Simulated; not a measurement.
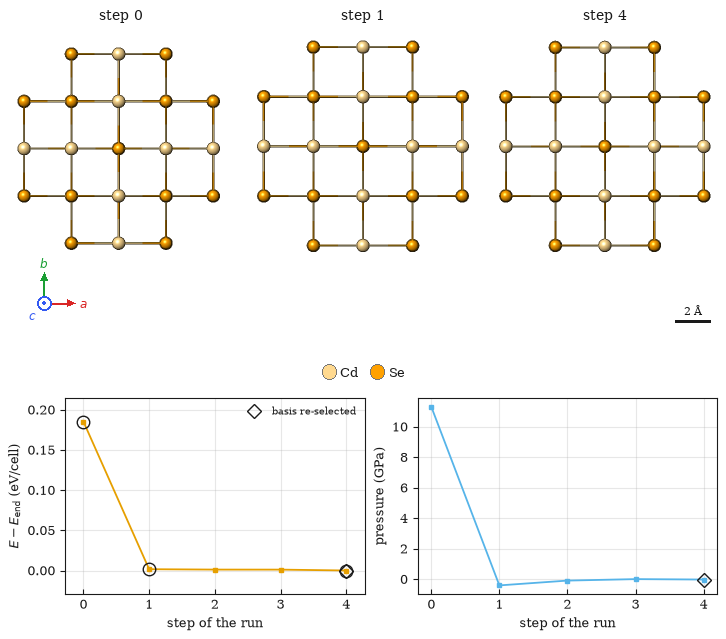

Frames of a relaxation of crystalline CdSe (built on the rocksalt type), marked on the history of the run. The picture is a ball-and-stick view of the conventional cell (4 times the calculation's cell), seen along the c axis. Lengths and directions refer to the drawn axes.

Theory: DFT, PBE, plane waves, PAW. (plane-wave cutoff 420 eV; k-point mesh 8 × 8 × 8; occupations fermi dirac; smearing width 0.02 eV; no spin polarisation; cell and atoms relaxed; force threshold 0.005 eV/Å)

> What happens along the run?

The energy falls by 0.185 eV per cell of the calculation in 3 accepted moves (4 points after the start). All forces vanish by symmetry, so only the cell relaxes. The pressure goes from 11.31 to −0.03 GPa. The SCF was repeated once at an unchanged geometry on a basis and grid sized afresh for the cell, which shifted the energy by 1.1 meV per cell of the calculation at most. No atom moves by more than 0.005 Å relative to the cell. The drawn cell changes as follows: a = b = c 5.484 → 5.738 Å (+4.6 %); the volume changes by +14.5 %. Some distances before and after: Cd–Se 2.742 → 2.869 Å. The space group stays Fm-3m (No. 225). Cost: 4 s on 2 threads of Arm Neoverse V1, on a shared host, peak memory 0.33 GiB. Energy changes below include the shifts from bases selected anew. From step 0 to 1: volume +15.3 %, energy −0.184 eV per cell of the calculation. From step 1 to 4: volume −0.7 %, energy −1.6 meV per cell of the calculation.

```
step  E − E(0), meV/atom  pressure, GPa  volume, Å³/atom                      note
   0                0.00          11.31           20.615                          
   1              -91.82          -0.41           23.780                          
   2              -92.05          -0.10           23.653                          
   3              -92.07           0.00           23.615                          
   4              -92.62          -0.03           23.615  same geometry, new basis
```
